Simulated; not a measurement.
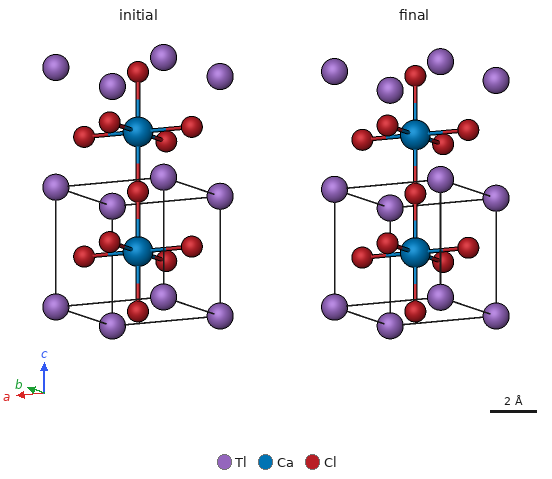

The structure of solid CaTlCl₃ (built on the cubic perovskite type) before (left) and after (right) a relaxation, at one scale.

A ball-and-stick model of the cell of the calculation, repeated 1 × 1 × 2 with one cell outlined, seen from a free direction.

Level of theory: DFT, PBEsol, plane waves, PAW. Set-up: plane-wave cutoff 420 eV; k-point mesh 4 × 4 × 4; occupations fermi dirac; smearing width 0.03 eV; no spin polarisation; cell and atoms relaxed; force threshold 0.01 eV/Å; at most 120 steps.

Q: Summarise the run.

A: After 3 accepted moves (4 points after the start) the energy has fallen by 6.2 meV per atom. All forces vanish by symmetry, so only the cell relaxes. Pressure: −1.27 GPa at the start and 0.00 GPa at the end. At 1 point the geometry stayed and the basis and grid were re-selected for the new cell (energy shift of 0.1 meV per atom at most each time). The atoms keep their places relative to the cell (all moves are under 0.005 Å). The volume changes by −4.8 %, with a = b = c 5.367 → 5.279 Å (−1.6 %). Near-neighbour distances that change, for instance: Ca–Cl 2.684 → 2.640 Å. The space group stays Pm-3m (No. 221). Cost: 4.7 s on 2 threads of Intel(R) Xeon(R) Platinum 8488C (Sapphire Rapids), on a shared host, peak memory 0.45 GiB.
